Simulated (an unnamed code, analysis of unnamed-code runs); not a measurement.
## Does V_N go to the (100) surface of Ge3N4?

Question: does neutral V_N prefer the (100) surface of Ge3N4 or the inside, and by how much? The same defect is put at one site in each of several layers from the top towards the middle of one slab. Model: a cell of 84 host atoms with 1 N taken out.

Calculated with the unnamed code; plane-wave PAW DFT, PBE; a slab with vacuum, neutral defects.

## 1. Set-up

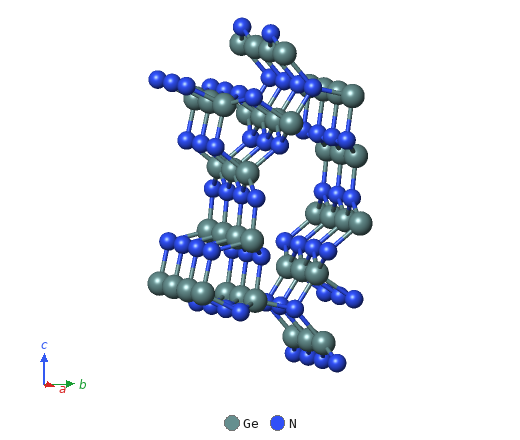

Start, viewed from the side, with the c axis up; germanium teal, nitrogen blue. Some periodic images of atoms are drawn too.

The cell holds 83 atoms: 36 Ge and 47 N. Its edges and angles: a = 9.251 Å, b = 8.051 Å, c = 27.000 Å, α = 90.0°, β = 90.0°, γ = 90.0°. It derives from Ge3N4 (space group P6_3/m), repeated 3×1×1. Vacuum lies along c. Nearest the centre at fractional (0.583, 0.086, 0.765): Ge35 at 1.76 Å, Ge62 at 1.76 Å, N80 at 3.08 Å, N25 at 3.08 Å, N76 at 3.18 Å, N49 at 3.18 Å, N78 at 3.30 Å, N51 at 3.30 Å.

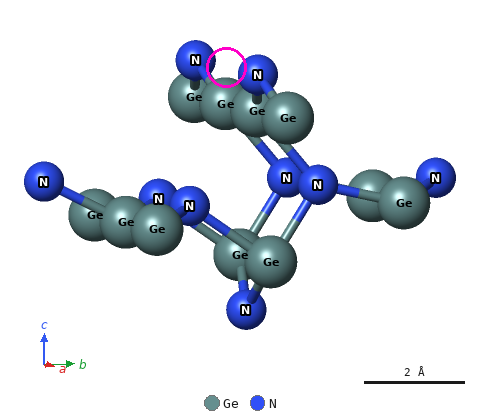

The atoms within 5 Å of the centre. A ring marks the centre wherever it is empty.

Structure file:

```xyz
83
Lattice="0.0000 9.2506 0.0000 -8.0509 0.0000 0.0000 0.0000 0.0000 27.0000" Properties=species:S:1:pos:R:3
Ge   -4.3616    0.7677   12.4160
Ge   -2.7399    2.3095   10.1810
Ge   -0.0077    2.3094    9.0194
Ge   -7.5890    0.7677   11.7125
Ge   -5.3995    0.7678    9.4289
Ge   -3.0352    2.3095    7.1377
Ge   -0.9888    0.7676   19.8623
Ge   -6.6730    2.3095   17.5702
Ge   -4.4842    2.3095   15.2860
Ge   -4.0142    0.7677   17.9787
Ge   -1.2808    0.7677   16.8187
Ge   -7.7113    2.3094   14.5830
N    -5.7909    0.7675   11.2616
N    -1.7679    2.3096    8.6367
N    -2.9237    0.7677   11.2148
N    -0.2753    2.3094   10.9454
N    -4.2975    2.3095   13.4489
N    -3.3282    0.7677    6.3318
N    -4.4047    2.3095    9.0382
N    -7.0796    0.7677    8.5936
N    -2.2541    0.7676   18.3620
N    -6.2822    2.3096   15.7372
N    -7.6676    0.7678   17.9611
N    -4.9929    2.3095   18.4052
N    -0.6967    2.3094   20.6684
N    -7.7752    0.7677   13.5497
N    -1.0984    2.3094   15.7842
N    -3.7473    0.7676   16.0529
Ge   -4.3620    3.8513   12.4158
Ge   -2.7395    5.3930   10.1811
Ge   -0.0075    5.3930    9.0192
Ge   -7.5892    3.8513   11.7125
Ge   -5.3995    3.8512    9.4286
Ge   -3.0358    5.3931    7.1383
Ge   -0.9889    3.8512   19.8620
Ge   -6.6733    5.3930   17.5704
Ge   -4.4842    5.3931   15.2863
Ge   -4.0142    3.8511   17.9786
Ge   -1.2811    3.8512   16.8185
Ge   -7.7111    5.3931   14.5829
N    -5.7911    3.8516   11.2613
N    -1.7679    5.3929    8.6366
N    -2.9237    3.8513   11.2149
N    -0.2753    5.3931   10.9451
N    -4.2979    5.3930   13.4492
N    -3.3287    3.8514    6.3319
N    -4.4046    5.3930    9.0381
N    -7.0797    3.8512    8.5935
N    -2.2542    3.8511   18.3619
N    -6.2822    5.3933   15.7375
N    -7.6677    3.8512   17.9613
N    -4.9929    5.3929   18.4051
N    -7.7755    3.8513   13.5498
N    -1.0979    5.3930   15.7845
N    -3.7472    3.8513   16.0529
Ge   -4.3619    6.9347   12.4160
Ge   -2.7399    8.4765   10.1809
Ge   -0.0076    8.4766    9.0194
Ge   -7.5891    6.9348   11.7125
Ge   -5.3995    6.9347    9.4289
Ge   -3.0356    8.4765    7.1379
Ge   -0.9883    6.9347   19.8615
Ge   -6.6732    8.4764   17.5703
Ge   -4.4842    8.4764   15.2863
Ge   -4.0142    6.9348   17.9790
Ge   -1.2813    6.9348   16.8184
Ge   -7.7111    8.4766   14.5829
N    -5.7910    6.9347   11.2616
N    -1.7679    8.4765    8.6366
N    -2.9236    6.9348   11.2150
N    -0.2752    8.4765   10.9453
N    -4.2976    8.4764   13.4491
N    -3.3289    6.9348    6.3321
N    -4.4048    8.4765    9.0383
N    -7.0796    6.9348    8.5934
N    -2.2541    6.9346   18.3620
N    -6.2822    8.4762   15.7374
N    -7.6679    6.9347   17.9617
N    -4.9929    8.4766   18.4053
N    -0.6957    8.4764   20.6680
N    -7.7755    6.9348   13.5497
N    -1.0979    8.4765   15.7845
N    -3.7469    6.9347   16.0533
```

The cell's shortest repeat is 8.1 Å.

## 2. The clean slab

The slab is cut stoichiometric, symmetric and without a dipole, at the in-plane lattice of the database's bulk structure, and all its atoms relax. Miller indices refer to pymatgen's conventional standard cell, whose axes can be ordered otherwise than in the space-group symbol.

slab/input.yaml

```yaml
crystal:
  lattice:
    - [0.0, 3.083521, 0.0]
    - [-8.050931, 0.0, 0.0]
    - [0.0, 0.0, 27.0]
  atoms:
    - { symbol: Ge, position: [0.25, 0.5709104, 0.4558803] }
    - { symbol: Ge, position: [0.75, 0.2823164, 0.3950703] }
    - { symbol: Ge, position: [0.75, 0.038594, 0.3025763] }
    - { symbol: Ge, position: [0.25, 0.961406, 0.43919] }
    - { symbol: Ge, position: [0.25, 0.7176836, 0.346696] }
    - { symbol: Ge, position: [0.75, 0.4290896, 0.2858859] }
    - { symbol: Ge, position: [0.25, 0.0709104, 0.7141141] }
    - { symbol: Ge, position: [0.75, 0.7823164, 0.653304] }
    - { symbol: Ge, position: [0.75, 0.538594, 0.56081] }
    - { symbol: Ge, position: [0.25, 0.4614061, 0.6974237] }
    - { symbol: Ge, position: [0.25, 0.2176836, 0.6049297] }
    - { symbol: Ge, position: [0.75, 0.9290897, 0.5441197] }
    - { symbol: "N", position: [0.25, 0.75, 0.4139221] }
    - { symbol: "N", position: [0.75, 0.25, 0.3278442] }
    - { symbol: "N", position: [0.25, 0.3879012, 0.4146877] }
    - { symbol: "N", position: [0.75, 0.0711743, 0.4217331] }
    - { symbol: "N", position: [0.75, 0.5667269, 0.4929546] }
    - { symbol: "N", position: [0.25, 0.4332731, 0.2488116] }
    - { symbol: "N", position: [0.75, 0.6120988, 0.3270785] }
    - { symbol: "N", position: [0.25, 0.9288257, 0.3200331] }
    - { symbol: "N", position: [0.25, 0.25, 0.6721558] }
    - { symbol: "N", position: [0.75, 0.75, 0.5860779] }
    - { symbol: "N", position: [0.25, 0.8879012, 0.6729215] }
    - { symbol: "N", position: [0.75, 0.5711743, 0.6799669] }
    - { symbol: "N", position: [0.75, 0.0667269, 0.7511884] }
    - { symbol: "N", position: [0.25, 0.9332731, 0.5070454] }
    - { symbol: "N", position: [0.75, 0.1120988, 0.5853123] }
    - { symbol: "N", position: [0.25, 0.4288257, 0.5782669] }
basis:
  ecutwfc: 420
  xc_grid: 2
hamiltonian:
  xc: pbe
  pseudopotentials: { kind: paw, paw: { folder: soft_1 } }
kpoints:
  mp_grid: { grid: [6, 2, 1] }
scf:
  occupations: { method: fermi_dirac, width: 0.01 }
  max_iter: 80
relax:
  f_tol: 0.01
  max_steps: 100
  random_displacement: { amplitude: 0.03, seed: 1438 }
output:
  forces: true
  eigenvalues: true
```

Launch:

```bash
$ dft run input.yaml --threads 32 --pin off --max-ram 84787MiB --backend cuda --events-out ev --progress --plain --runs-dir out --max-vram 78GiB
```

Numbers of over 12 decimals in the logs are rounded to 6 here.

The log of the run:

```text
[... repeated set-up lines and file paths are left out, and long positions are rounded to six places ...]
[...]
Engine: dft, aarch64-unknown-linux-gnu
[...]
Pseudopotential: Ge, paw, valence charge 14, recommended cutoff 420 eV (normal), soft_1/Ge.paw
Pseudopotential: N, paw, valence charge 5, recommended cutoff 420 eV (normal), soft_1/N.paw
Functional definition: PBE
[...]
Crystal: 28 atoms, lattice volume = 670.281 Å³
Basis set: ecut = 420 eV, 13123 PW (Γ), exchange–correlation on 48×108×384 points (8 copies of the dense FFT grid, shifted against one another)
Bands: 152, of which v1, the nominal top of the filled ones, is band 124 counted from 1 (123 counted from 0)
[...]
k-points: 8 of 12 (time reversal used)
[...]
Functional: x = pbe(κ = 0.804, μ = 0.219515), c = pbe(β = 0.066725)
[...]
SCF 1 converged in 18 iterations: F = -57676.267475 eV  dr2 = 7.64e-7
[...]
relax step   1: F+E_penalty+E_count = -57676.26747512 eV  Δ(F+E_penalty+E_count) = +0.000e0 eV  max|allowed force component| = 2.670e0 eV/Å  Δτ_max = 0.0000 Å  (18 SCF iters, dr2 threshold 2.50e-6 eV, [...]
[...]
relax step   9: F+E_penalty+E_count = -57679.00939467 eV  Δ(F+E_penalty+E_count) = -1.311e-1 eV  max|allowed force component| = 1.025e0 eV/Å  Δτ_max = 0.1908 Å  (7 SCF iters, dr2 threshold 1.00e-4 eV, [...]
[...]
relax step  15: F+E_penalty+E_count = -57679.25195789 eV  Δ(F+E_penalty+E_count) = -7.198e-5 eV  max|allowed force component| = 6.470e-3 eV/Å  Δτ_max = 0.0036 Å  (6 SCF iters, accepted)
[...]
--- Relaxed structure (15 steps of the walk, 15 accepted, 0 SCFs on fresh bases) ---
[...]
```

Elapsed: 14 s, on 1 × NVIDIA GB200 with 32 threads of Arm Neoverse V2, shared host; peak memory 1.1 GiB; 75 s of CPU time.

The steps of the relaxation:

| step | energy less that of the first step (eV) | largest force component (eV/Å) |
| --- | --- | --- |
| 1 | 0.0000 | 2.6705 |
| 2 | -0.7538 | 1.8822 |
| 3 | -1.2452 | 0.9085 |
| 4 | -1.5459 | 0.9953 |
| 5 | -1.7364 | 1.1345 |
| 6 | -2.0761 | 0.7931 |
| 7 | -2.3942 | 0.9342 |
| 8 | -2.6108 | 0.5477 |
| 9 | -2.7419 | 1.0246 |
| 10 | -2.9195 | 0.3553 |
| 11 | -2.9399 | 0.4568 |
| 12 | -2.9826 | 0.0596 |
| 13 | -2.9838 | 0.0466 |
| 14 | -2.9844 | 0.0143 |
| 15 | -2.9845 | 0.0065 |

The atoms that moved most (Å, from the sites as typed, ahead of the random displacement, the mean shift of all atoms taken out):

| atom | dx | dy | dz | length |
| --- | --- | --- | --- | --- |
| Ge3 | 0.302 | 0.000 | 0.851 | 0.903 |
| Ge10 | -0.302 | 0.000 | -0.851 | 0.903 |
| Ge6 | 0.420 | 0.000 | -0.581 | 0.717 |
| Ge7 | -0.419 | 0.000 | 0.581 | 0.716 |
| Ge2 | -0.469 | 0.000 | -0.485 | 0.675 |
| Ge11 | 0.468 | 0.000 | 0.485 | 0.674 |
| N23 | -0.522 | 0.000 | -0.207 | 0.562 |
| N19 | 0.522 | 0.000 | 0.207 | 0.562 |

With the common shift taken out, atoms move by up to 0.90 Å from the bulk-cut sites, and by up to 0.85 Å along the normal.

On a dense mesh the slab's energy differs by 1 meV an atom, so the sampling is kept; the layers are compared at one sampling, where most of this error should cancel, which was not tested.

## 3. Does the supercell reconstruct?

The clean supercell is relaxed from displaced atoms, since a reconstruction that only the larger cell allows would otherwise be counted to the defect.

pristine.relax/input.yaml

```yaml
crystal:
  lattice:
    - [0.0, 9.250563, 0.0]
    - [-8.050931, 0.0, 0.0]
    - [0.0, 0.0, 27.0]
  atoms:
    - { symbol: Ge, position: [0.08299238, 0.54165916, 0.45984999] }
    - { symbol: Ge, position: [0.24965777, 0.34031452, 0.37706622] }
    - { symbol: Ge, position: [0.24966089, 0.00087771, 0.33407685] }
    - { symbol: Ge, position: [0.08299395, 0.94245489, 0.43380496] }
    - { symbol: Ge, position: [0.08299358, 0.6705872, 0.34920295] }
    - { symbol: Ge, position: [0.24965181, 0.37677407, 0.26434094] }
    - { symbol: Ge, position: [0.08297761, 0.12280196, 0.73561135] }
    - { symbol: Ge, position: [0.24966076, 0.82903758, 0.6507646] }
    - { symbol: Ge, position: [0.24966072, 0.55712381, 0.56616391] }
    - { symbol: Ge, position: [0.08299509, 0.49874622, 0.66589654] }
    - { symbol: Ge, position: [0.08299054, 0.15937273, 0.62288857] }
    - { symbol: Ge, position: [0.2496597, 0.95791867, 0.54011843] }
    - { symbol: "N", position: [0.08300954, 0.7191491, 0.41709389] }
    - { symbol: "N", position: [0.24963148, 0.21952325, 0.31988253] }
    - { symbol: "N", position: [0.08299217, 0.36305739, 0.41536419] }
    - { symbol: "N", position: [0.24966115, 0.03402152, 0.40538957] }
    - { symbol: "N", position: [0.24965944, 0.53373744, 0.49812991] }
    - { symbol: "N", position: [0.0829851, 0.41302119, 0.2344802] }
    - { symbol: "N", position: [0.24965916, 0.54704431, 0.33472411] }
    - { symbol: "N", position: [0.08299428, 0.87929985, 0.31827632] }
    - { symbol: "N", position: [0.08294765, 0.2801022, 0.68008335] }
    - { symbol: "N", position: [0.24967986, 0.78042559, 0.5828757] }
    - { symbol: "N", position: [0.08299299, 0.95259155, 0.66523153] }
    - { symbol: "N", position: [0.2496619, 0.6203282, 0.68168985] }
    - { symbol: "N", position: [0.24964269, 0.0865388, 0.76546892] }
    - { symbol: "N", position: [0.08299295, 0.96581314, 0.50183899] }
    - { symbol: "N", position: [0.24965821, 0.1365436, 0.58459414] }
    - { symbol: "N", position: [0.0829946, 0.46552845, 0.59458194] }
    - { symbol: Ge, position: [0.41632571, 0.54165916, 0.45984999] }
    - { symbol: Ge, position: [0.5829911, 0.34031452, 0.37706622] }
    - { symbol: Ge, position: [0.58299423, 0.00087771, 0.33407685] }
    - { symbol: Ge, position: [0.41632728, 0.94245489, 0.43380496] }
    - { symbol: Ge, position: [0.41632692, 0.6705872, 0.34920295] }
    - { symbol: Ge, position: [0.58298514, 0.37677407, 0.26434094] }
    - { symbol: Ge, position: [0.41631094, 0.12280196, 0.73561135] }
    - { symbol: Ge, position: [0.58299409, 0.82903758, 0.6507646] }
    - { symbol: Ge, position: [0.58299405, 0.55712381, 0.56616391] }
    - { symbol: Ge, position: [0.41632842, 0.49874622, 0.66589654] }
    - { symbol: Ge, position: [0.41632388, 0.15937273, 0.62288857] }
    - { symbol: Ge, position: [0.58299303, 0.95791867, 0.54011843] }
    - { symbol: "N", position: [0.41634288, 0.7191491, 0.41709389] }
    - { symbol: "N", position: [0.58296481, 0.21952325, 0.31988253] }
    - { symbol: "N", position: [0.4163255, 0.36305739, 0.41536419] }
    - { symbol: "N", position: [0.58299448, 0.03402152, 0.40538957] }
    - { symbol: "N", position: [0.58299278, 0.53373744, 0.49812991] }
    - { symbol: "N", position: [0.41631843, 0.41302119, 0.2344802] }
    - { symbol: "N", position: [0.58299249, 0.54704431, 0.33472411] }
    - { symbol: "N", position: [0.41632762, 0.87929985, 0.31827632] }
    - { symbol: "N", position: [0.41628098, 0.2801022, 0.68008335] }
    - { symbol: "N", position: [0.5830132, 0.78042559, 0.5828757] }
    - { symbol: "N", position: [0.41632632, 0.95259155, 0.66523153] }
    - { symbol: "N", position: [0.58299523, 0.6203282, 0.68168985] }
    - { symbol: "N", position: [0.58297602, 0.0865388, 0.76546892] }
    - { symbol: "N", position: [0.41632628, 0.96581314, 0.50183899] }
    - { symbol: "N", position: [0.58299154, 0.1365436, 0.58459414] }
    - { symbol: "N", position: [0.41632794, 0.46552845, 0.59458194] }
    - { symbol: Ge, position: [0.74965904, 0.54165916, 0.45984999] }
    - { symbol: Ge, position: [0.91632443, 0.34031452, 0.37706622] }
    - { symbol: Ge, position: [0.91632756, 0.00087771, 0.33407685] }
    - { symbol: Ge, position: [0.74966062, 0.94245489, 0.43380496] }
    - { symbol: Ge, position: [0.74966025, 0.6705872, 0.34920295] }
    - { symbol: Ge, position: [0.91631847, 0.37677407, 0.26434094] }
    - { symbol: Ge, position: [0.74964427, 0.12280196, 0.73561135] }
    - { symbol: Ge, position: [0.91632742, 0.82903758, 0.6507646] }
    - { symbol: Ge, position: [0.91632738, 0.55712381, 0.56616391] }
    - { symbol: Ge, position: [0.74966175, 0.49874622, 0.66589654] }
    - { symbol: Ge, position: [0.74965721, 0.15937273, 0.62288857] }
    - { symbol: Ge, position: [0.91632637, 0.95791867, 0.54011843] }
    - { symbol: "N", position: [0.74967621, 0.7191491, 0.41709389] }
    - { symbol: "N", position: [0.91629815, 0.21952325, 0.31988253] }
    - { symbol: "N", position: [0.74965883, 0.36305739, 0.41536419] }
    - { symbol: "N", position: [0.91632782, 0.03402152, 0.40538957] }
    - { symbol: "N", position: [0.91632611, 0.53373744, 0.49812991] }
    - { symbol: "N", position: [0.74965176, 0.41302119, 0.2344802] }
    - { symbol: "N", position: [0.91632583, 0.54704431, 0.33472411] }
    - { symbol: "N", position: [0.74966095, 0.87929985, 0.31827632] }
    - { symbol: "N", position: [0.74961432, 0.2801022, 0.68008335] }
    - { symbol: "N", position: [0.91634653, 0.78042559, 0.5828757] }
    - { symbol: "N", position: [0.74965966, 0.95259155, 0.66523153] }
    - { symbol: "N", position: [0.91632857, 0.6203282, 0.68168985] }
    - { symbol: "N", position: [0.91630935, 0.0865388, 0.76546892] }
    - { symbol: "N", position: [0.74965961, 0.96581314, 0.50183899] }
    - { symbol: "N", position: [0.91632487, 0.1365436, 0.58459414] }
    - { symbol: "N", position: [0.74966127, 0.46552845, 0.59458194] }
basis:
  ecutwfc: 420
  xc_grid: 2
hamiltonian:
  xc: pbe
  pseudopotentials: { kind: paw, paw: { folder: soft_1 } }
kpoints:
  mp_grid: { grid: [2, 2, 1] }
scf:
  occupations: { method: fermi_dirac, width: 0.01 }
  max_iter: 100
output:
  forces: true
relax:
  f_tol: 0.015
  max_steps: 80
  random_displacement: { amplitude: 0.05, seed: 1447 }
```

The log of the run:

```text
[...]
Crystal: 84 atoms, lattice volume = 2010.842 Å³
Basis set: ecut = 420 eV, 39371 PW (Γ), exchange–correlation on 128×108×384 points (8 copies of the dense FFT grid, shifted against one another)
Bands: 456, of which v1, the nominal top of the filled ones, is band 372 counted from 1 (371 counted from 0)
[...]
k-points: 4
[...]
relax step   1: F+E_penalty+E_count = -173035.46456288 eV  Δ(F+E_penalty+E_count) = +0.000e0 eV  max|allowed force component| = 2.310e0 eV/Å  Δτ_max = 0.0000 Å  (12 SCF iters, dr2 threshold 5.63e-6 eV [...]
[...]
SCF iter   7: F=-173037.156004 eV  HF=-173037.156015 eV  |F-HF|=1.09e-5  |Δ(HF+E_count)|=   2.76e-6  Δρ=3.87e-5  dr2=2.30e-5  ethr=1.34e-8  ⟨swp⟩=2.8  Hψ=5947  notcnv=0
SCF 2 converged in 7 iterations: F = -173037.156004 eV  dr2 = 2.30e-5
[...]
SCF 5 converged in 7 iterations: F = -173037.755880 eV  dr2 = 6.45e-8
[...]
relax step   5: F+E_penalty+E_count = -173037.75588049 eV  Δ(F+E_penalty+E_count) = -6.749e-4 eV  max|allowed force component| = 7.284e-3 eV/Å  Δτ_max = 0.0089 Å  (7 SCF iters, accepted)
SCF converged after 7 iterations
[...]
```

It took 7.7 s on 1 × NVIDIA GB200 with 32 threads; peak memory 1.5 GiB.

Atoms end at most 0.00 Å from the small cell's positions, so the small cell's structure is at least a local minimum.

[end of part 1 of 2]

[Logs are printed without paths, hosts, clocks, repeated set-up lines and the standing remarks that a program may print on its own settings, such as how far it seeks lower states.]

[Hosts, paths, dates, database ids (printed as entryN), source tags and the programs' standing remarks are cut or masked in the printed files.]

[Maps of the electrostatic potential energy from the unnamed code leave out the sawtooth potential of an applied field or a dipole correction, so their vacuum need not be flat.]
